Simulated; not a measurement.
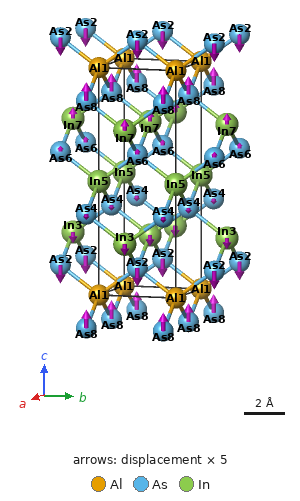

This is a relaxation of solid AlIn3As4 (a generated structure, set up in P-4m2). The starting structure is drawn; purple arrows show the displacements (the part carried along by the change of the cell is left out), magnified 5 times.

A ball-and-stick model of the cell of the calculation, seen slightly off an axis.

Theory: DFT, PBE, plane waves, PAW. Settings: plane-wave cutoff 420 eV; k-point mesh 6 × 6 × 2; occupations fermi dirac; smearing width 0.02 eV; no spin polarisation; cell and atoms relaxed; force threshold 0.005 eV/Å.

Question: Atoms of which element are displaced furthest, and by how much?

Answer: Arsenic: up to 0.19 Å, against 0.12 Å for indium.

Question: Describe the change and its energy.

Answer: After 3 accepted moves (4 points after the start) the energy has fallen by 0.997 eV per cell of the calculation. The largest force component goes from 1.7 to 0.0011 eV/Å. The pressure goes from 9.76 to 0.01 GPa. At 1 point the geometry stayed and the basis and grid were re-selected for the new cell (energy shift of 6.6 meV per cell of the calculation at most each time). The largest moves relative to the cell, 0.19 Å, are those of As2 and As8. As8 goes along +c. By element the largest moves are As 0.19 Å, In 0.12 Å. Al stays in place. The drawn cell changes as follows: a = b 4.111 → 4.290 Å (+4.3 %), c 11.629 → 12.145 Å (+4.4 %); the volume changes by +13.7 %. Among the contacts that change: As2–In3 2.518 → 2.671 Å, As4–In5 2.518 → 2.662 Å, Al1–As2 2.518 → 2.523 Å. Bond angles that change, for instance: Al1–As2–Al1 109.5° → 116.5°, As2–Al1–As2 109.5° → 116.5°, As2–Al1–As8 109.5° → 106.1°. The space group stays P-4m2 (No. 115).

The PBE relaxation behind this (8 atoms in its input) took 28 s (wall time) on 4 threads of Arm Neoverse V2, with a peak memory of 0.69 GiB. Launch command: `dft run input.yaml --threads 4 --pin off --max-ram 6451MiB --backend cpu --events-out ev --progress --plain --runs-dir out`. The host was shared, so the time is rough. The program was a development build.
